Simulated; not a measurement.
This input was run:

```
crystal:
  lattice:
    - [3.9575681301, 0.0, 0.0]
    - [0.0, 3.9575681301, 0.0]
    - [0.0, 0.0, 6.7482612978]
  atoms:
    - { symbol: Th, position: [0.5, 0.0, 0.2006606528] }
    - { symbol: Th, position: [0.0, 0.5, 0.7993393472] }
    - { symbol: O, position: [0.0, 0.0, 0.0] }
    - { symbol: O, position: [0.5, 0.5, 0.0] }
    - { symbol: S, position: [0.5, 0.0, 0.6376951371] }
    - { symbol: S, position: [0.0, 0.5, 0.3623048629] }
basis:
  ecutwfc: 420
  ecutrho_ratio: 4
kpoints:
  mp_grid: { grid: [4, 4, 2] }
hamiltonian:
  xc: pbe
scf:
  occupations: { method: fixed }
output: {}
gw:
  n_empty_bands: 730
  ecut_chi: 210.0
  qp_bands: [v2, c2]
  qp_kpoints: band_edges
  screening: { model: godby_needs }
```

Launched with:
```bash
dft run input.yaml --threads 8 --pin off --max-ram 12288MiB --backend cpu --events-out ev --progress --plain --runs-dir out
```

What do the quasiparticle corrections do to the gap?

The gap on the mesh goes from 1.07 eV in PBE to 2.20 eV, an opening of 1.13 eV. The valence top moves by −0.64 eV and the conduction bottom by +0.49 eV. A rigid shift fails: within 3 eV of the edges the corrections spread by 0.3 eV among the filled and 1.7 eV among the empty levels.

These values hold for 730 empty bands and a screening cutoff of 210 eV on this mesh, not for the basis limit. Spin-orbit coupling is left out, which matters for Th.

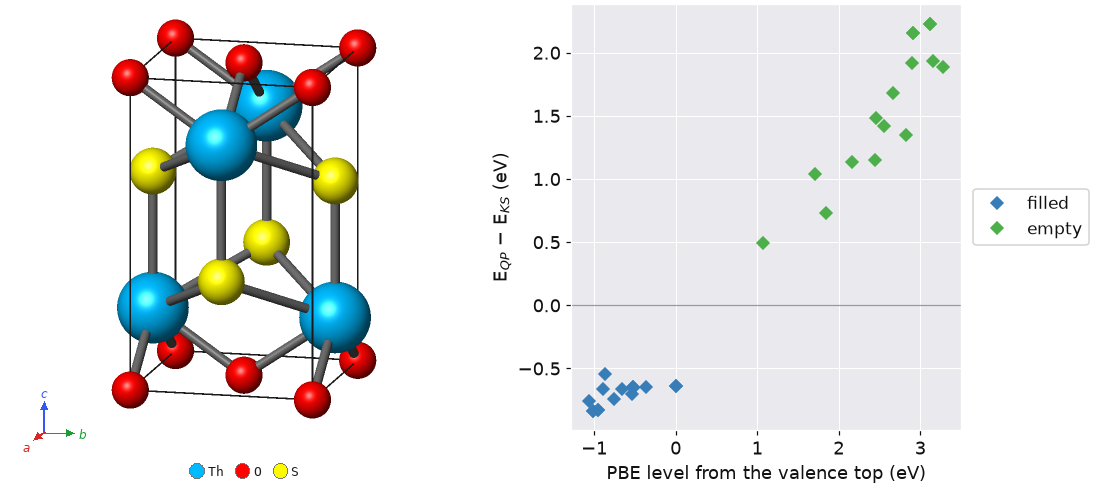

Quasiparticle corrections against the Kohn-Sham levels, at the k points for which they were computed. The structure is drawn too.

Run time: the run behind this (6 atoms in its input) took 5.5 min on 8 threads of Arm Neoverse V1, with a peak memory of 3.6 GiB. The host was shared, and the program was a development build.
